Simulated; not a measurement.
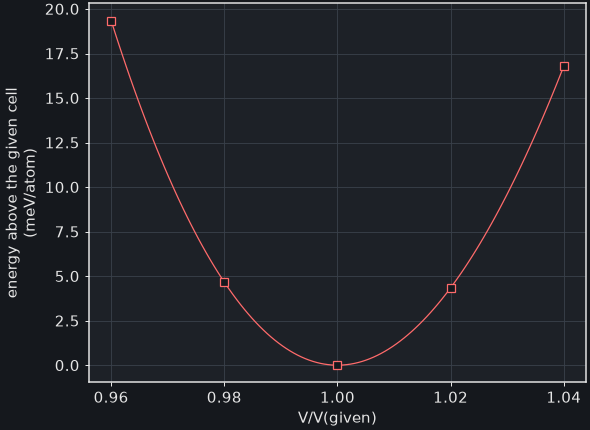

The figure shows the energy above the given cell against V/V(given).

How it was computed, with an electronic-structure code: plane-wave density functional theory, PAW datasets, Gaussian smearing 0.05 eV: equation of state, the given cell scaled in volume with shape and atoms relaxed at each volume (as far as symmetry leaves them free); third-order Birch-Murnaghan fit. Level: PBEsol, no spin polarisation.

Question: For which of these solids was it computed?
A. PW, P6_3/mmc (No. 194), 14.2 Å³/atom
B. LaGe, Cmcm (No. 63), 26.0 Å³/atom
C. SrTe, Pm-3m (No. 221), 32.3 Å³/atom

Answer: A, PW: energy above the given cell from 0.00 meV/atom to 19.35 meV/atom, V0 14.24 Å³/atom, B0 253 GPa. The others give: LaGe, energy above the given cell from 0.00 meV/atom to 9.35 meV/atom, V0 25.97 Å³/atom, B0 67.8 GPa; SrTe, energy above the given cell from 0.00 meV/atom to 6.84 meV/atom, V0 32.35 Å³/atom, B0 39.4 GPa.

Wall time of the runs with 4 atoms in the input, where recorded: PBEsol fixed-volume relaxation (12 runs), 8 to 49 s each; PBEsol single point (3 runs), 9.7 to 41 s each. They ran on 4 threads (processor not recorded). This isn't a like-for-like benchmark. The program was a development build.
